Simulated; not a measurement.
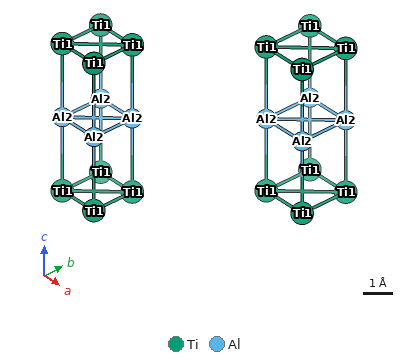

Two geometries of crystalline TiAl (a generated structure, set up in P6/mmm) (coarse preliminary run), drawn at one scale. One is the start of a relaxation, the other its converged end. Style: ball-and-stick. Shown: the cell of the calculation, slightly off an axis.

Method: DFT PBE, scalar-relativistic, plane waves, PAW. Settings: plane-wave cutoff 420 eV; k-point mesh 6 × 6 × 4; occupations gaussian; smearing width 0.1 eV; no spin polarisation; cell and atoms relaxed; force threshold 0.04 eV/Å; at most 70 steps.

**Which geometry has the lower energy?**

The right one is the relaxed one. The energy falls by 503 meV per atom in 5 accepted moves (7 points after the start). All forces vanish by symmetry, so only the cell relaxes. The pressure goes from 31.37 to 0.11 GPa. The SCF was repeated twice at an unchanged geometry on a basis and grid sized afresh for the cell, which shifted the energy by 8.5 meV per atom at most. No atom moves by more than 0.005 Å relative to the cell. The volume changes by +26.0 %, with a = b 2.473 → 2.808 Å (+13.6 %), c 5.472 → 5.347 Å (−2.3 %). Some distances before and after: Al2–Al2 2.473 → 2.808 Å, Ti1–Ti1 2.473 → 2.808 Å, Ti1–Al2 2.736 → 2.673 Å. The space group stays P6/mmm (No. 191). The run took 9.8 s on 1 thread of Intel(R) Xeon(R) Processor @ 2.70GHz (shared host), peak memory 0.32 GiB.

Limits of the set-up: the k-point mesh may be coarse for a cell with partly filled bands.
